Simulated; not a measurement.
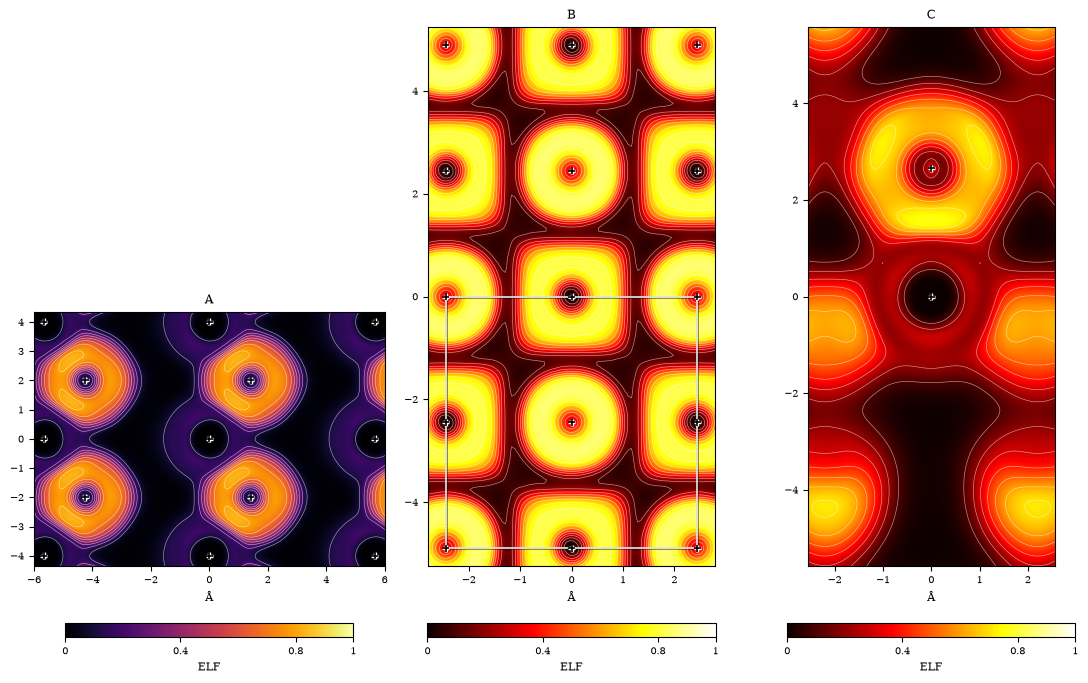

The electron localisation function of 3 systems, each on a plane through atoms (crosses mark nuclei in the plane).

Computed with DFT, r2SCAN with spin-orbit coupling, plane waves, PAW.

System 1: ZnSe, the (011) plane of the conventional cell. Space group F-43m; started from the zincblende prototype, which need not be the ambient phase.

System 2: YN, the (010) plane of the conventional cell. Space group Fm-3m; started from the rocksalt prototype, which need not be the ambient phase.

```
CELL_PARAMETERS angstrom
4.89610 0.00000 0.00000
0.00000 4.89610 0.00000
0.00000 0.00000 4.89610
ATOMIC_POSITIONS crystal
Y 0.00000 0.00000 0.00000
Y 0.50000 0.50000 0.00000
Y 0.50000 0.00000 0.50000
Y 0.00000 0.50000 0.50000
N 0.50000 0.00000 0.00000
N 0.00000 0.50000 0.00000
N 0.00000 0.00000 0.50000
N 0.50000 0.50000 0.50000
```

System 3: InAs, the (010) plane of the conventional cell. Space group R3m; started from the zincblende prototype, which need not be the ambient phase; changed on purpose from its base cell (epitaxial 111 strain +2.0%).

```
In As
1.0
     3.11568    0.00000   -3.11568
    -3.11568    3.11568    0.00000
     6.03893    6.03893    6.03893
In As
3 3
Direct
  0.66667 0.33333 0.33161
  0.33333 0.66667 0.66495
  0.00000 0.00000 0.99828
  0.00000 0.00000 0.25172
  0.66667 0.33333 0.58505
  0.33333 0.66667 0.91839
```

Question: Match each panel to its system.

Answer: Panel A is system 1, ZnSe: the plane holds Zn and Se. Zn–Se (2.45 Å): the ELF is about 0.60 at the midpoint. Panel B is system 2, YN: the plane holds Y and N. Y–N (2.45 Å): the ELF peaks at about 0.80 in the valence shell of N, 0.7 Å from its nucleus, and drops to about 0.15 between the two atoms; a closed-shell, largely ionic contact. Panel C is system 3, InAs: the plane holds In and As. In–As (2.65 Å): the ELF peaks at about 0.75 between the atoms: localised, covalent bonding.

Timing: 3 timed runs behind this (inputs of 2 atoms) took 7.3 to 22 s of wall time each, on one NVIDIA H100 GPU, with 2 threads of AMD EPYC 7R13 (Zen 3). The hosts were shared with other jobs. The program was a development build.
